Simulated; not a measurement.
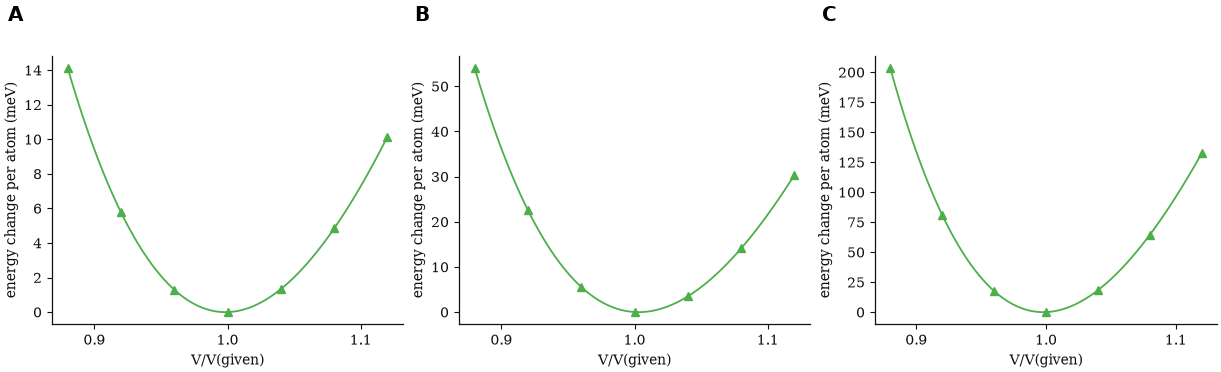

Each panel shows the energy change per atom against V/V(given) for one of these solids: Ga, P6/mmm (No. 191), 19.3 Å³/atom; K, P6_3/mmc (No. 194), 74.1 Å³/atom; Rh, P6_3/mmc (No. 194), 14.1 Å³/atom.

Calculation: plane-wave DFT, scalar-relativistic PAW made under PBE with cores redone for the functional, no dispersion; the given relaxed cell is scaled uniformly, energy at zero smearing counts from the unscaled cell, pressure at the given Fermi-Dirac smearing is positive in compression. Level: PBE, no spin polarisation.

Q: Which panel belongs to which solid?

A: A is K (energy change per atom from 0.00 meV to 14.10 meV, V0 73.95 Å³/atom, B0 3.56 GPa); B is Ga (energy change per atom from 0.00 meV to 53.98 meV, V0 19.36 Å³/atom, B0 45.9 GPa); C is Rh (energy change per atom from 0 meV to 203 meV, V0 14.06 Å³/atom, B0 256 GPa).

Timing: 21 timed runs behind this (PBE equation of state; inputs of 3 to 4 atoms) took 5.8 to 15 s of wall time each (median 9.6 s), on one thread of Intel Xeon Platinum 8259CL (Skylake/Cascade Lake). The hosts were shared, so the times are rough. The program was a development build.
